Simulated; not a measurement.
# TiB4: what the fields show

The calculation's input:

```
crystal:
  lattice:
    - [3.0383198308, 0.0, 0.0]
    - [-1.5191599154, 2.6312621583, 0.0]
    - [0.0, 0.0, 30.20000008]
  atoms:
    - { symbol: Ti, position: [0.0, 0.0, 0.2980132442] }
    - { symbol: B, position: [0.3333333333, 0.6666666667, 0.2478075421] }
    - { symbol: B, position: [0.6666666667, 0.3333333333, 0.2478075421] }
    - { symbol: B, position: [0.3333333333, 0.6666666667, 0.3482189464] }
    - { symbol: B, position: [0.6666666667, 0.3333333333, 0.3482189464] }
  periodic: [true, true, false]
basis:
  ecutwfc: 420
kpoints:
  mp_grid: { grid: [12, 12, 1] }
hamiltonian:
  xc: pbe
scf:
  occupations: { method: gaussian, width: 0.1 }
output:
  forces: true
  stress: true
  eigenvalues: true
  write_density: true
  write_potential: true
  elf: true
  volumetric_format: npy
relax:
  adjacent_minimum: "off"
  f_tol: 0.01
  max_steps: 80
  cell: { stress_2d_tol: 0.02 }
```

Launched as:

```sh
dft run input.yaml --threads 1 --pin off --max-ram 2048MiB --backend cpu --events-out ev --progress --plain --runs-dir out
```

The fields are those of the run's last geometry, not of the input's.

A structure generated by program, which may or may not match a known phase; computed without spin polarisation.

Method: DFT PBE, scalar-relativistic, plane waves, PAW.

In a PAW calculation such maps are meaningful between the atoms, not at the nuclei.

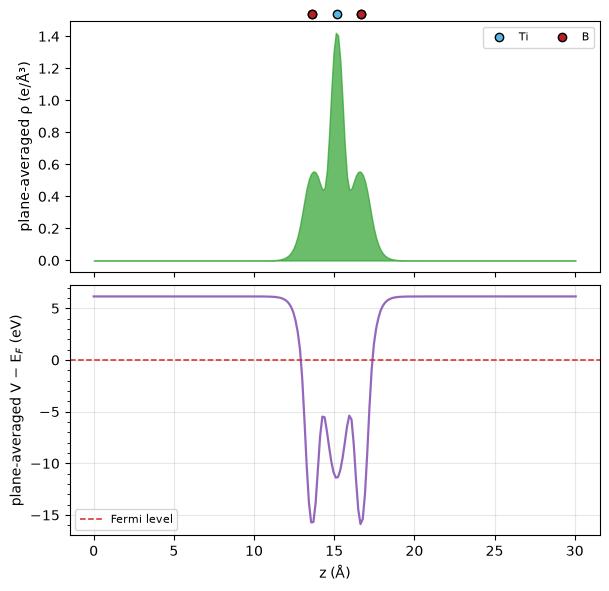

Figure 1. Plane average of the electrostatic potential (local pseudopotential plus Hartree) felt by an electron and of the valence charge density (pseudo) across the slab. Circles mark the heights of the atoms.

Read off the work function of this surface.

The potential is flat in the vacuum, 6.15 eV above the Fermi level; this is the work function, the same on both faces.

How thick is the slab, and how wide the vacuum?

The outermost nuclei are 3.1 Å apart, in 3 atomic planes; the rest of the cell's height, 27.1 Å, is vacuum.

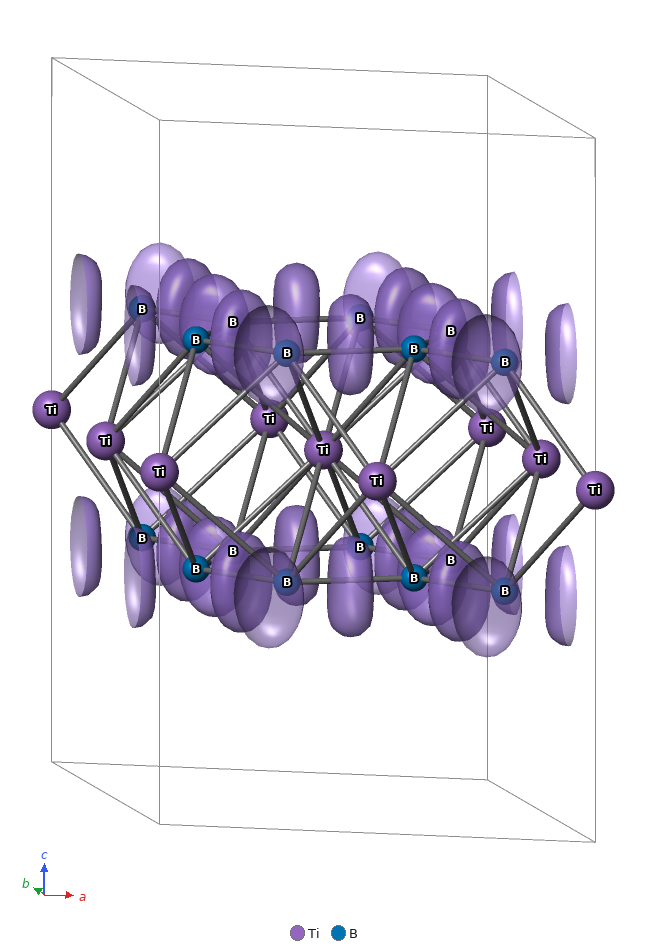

Figure 2. Isosurface of the ELF at 0.8 (purple), seen slightly off an axis. Core shells and regions of very low density are left out. Sticks mark near contacts.

Where are the electrons localised?

The surface consists of six regions between bonded B–B atoms, counted in one cell of 5 atoms. Counts are for one cell; the picture repeats the cell along the surface. Along the contacts the grid gives the following. B–B (1.75 Å): the ELF peaks at about 0.90 between the atoms. Ti–B (2.33 Å): the ELF peaks at about 0.60 in the valence shell of B, 0.8 Å from its nucleus, and is about 0.20 at the midpoint: no shared electron pair shows on this line.

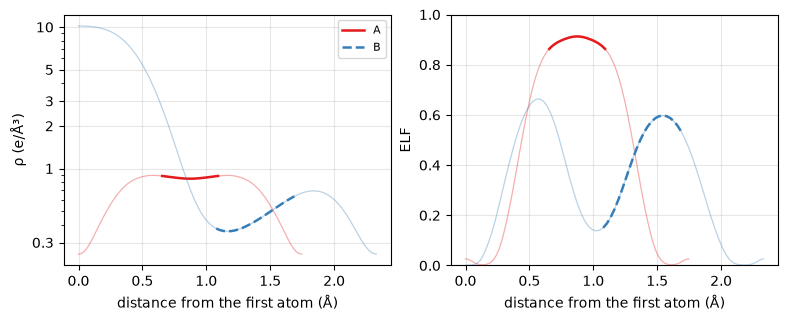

Figure 3. Valence charge density (pseudo) and ELF along straight lines between neighbouring atoms. Thin, pale parts lie inside the atomic spheres.

Which curve belongs to which contact (B–B and Ti–B)? The first atom named is at distance zero.

Curve A: B–B (1.75 Å): ρ is about 0.85 e/Å³ halfway; the ELF peaks at about 0.90 between the atoms. Curve B: Ti–B (2.33 Å): ρ is about 0.36 e/Å³ halfway; the ELF peaks at about 0.60 in the valence shell of B, 0.8 Å from its nucleus, and is about 0.20 at the midpoint: no localised pair shows between them.

Metal or insulator at this level of theory?

It is metallic or semimetallic at this level of theory: no gap opens.

Timing: the PBE cell relaxation behind this (5 atoms in its input) took 44 s of wall time on one thread of Arm Neoverse V1, with a peak memory of 0.48 GiB. The host was shared with other jobs. The program was a development build.
